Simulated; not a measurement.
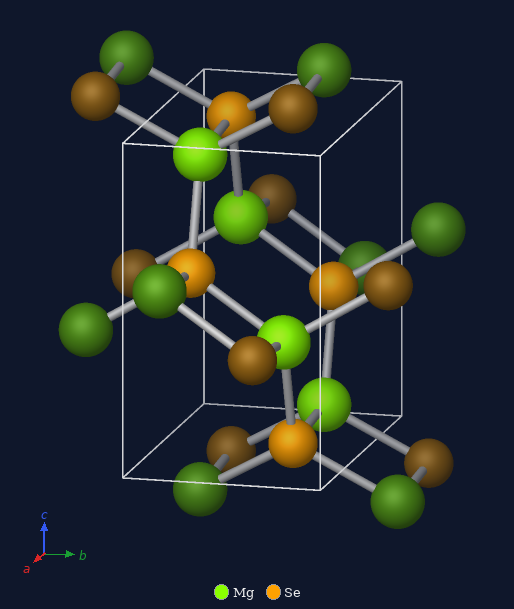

The crystal in a ball-and-stick representation, seen slightly off an axis. The conventional unit cell is drawn as a box. Outside the box, the atoms bonded to those within are drawn, in fainter colours.

MgSe, space group Pnma (No. 62), a = 6.891 Å, b = 4.402 Å, c = 7.427 Å, α = 90.00°, β = 90.00°, γ = 90.00°. The structure was taken from a structure type filled with these elements by a generator (whether the compound takes this form wasn't checked). Earlier steps of the study may have refined or changed the cell and positions. It went into a calculation with the program.

This one geometry was computed with an electronic-structure code (DFT, plane waves, PAW) at three levels of theory: PBEsol, PBE and r2SCAN.

**How does the band gap change with the level of theory?**

PBEsol: a gap of 2.25 eV, direct; PBE: a gap of 2.39 eV, direct; r2SCAN: a gap of 3.03 eV, direct.

**Collect the results in a table.**

| level | cutoff (eV) | k-mesh of the run's cell | gap (eV) | pressure (GPa) |
| --- | --- | --- | --- | --- |
| PBEsol | 420 | 4×6×4 | 2.25 | -1.2 |
| PBE | 420 | 4×6×4 | 2.39 | 0.0 |
| r2SCAN | 500 | 4×6×4 | 3.03 | -1.1 |

Gaps are taken on the k-mesh or band path of each run.

Wall-clock times with 8 atoms in the input: PBEsol single point, 49 s; PBE single point, 58 s; r2SCAN single point, 87 s. They ran on 4 threads of Arm Neoverse V2. Each time covers all that its run computed. The hosts were shared with other jobs. The program was a development build.
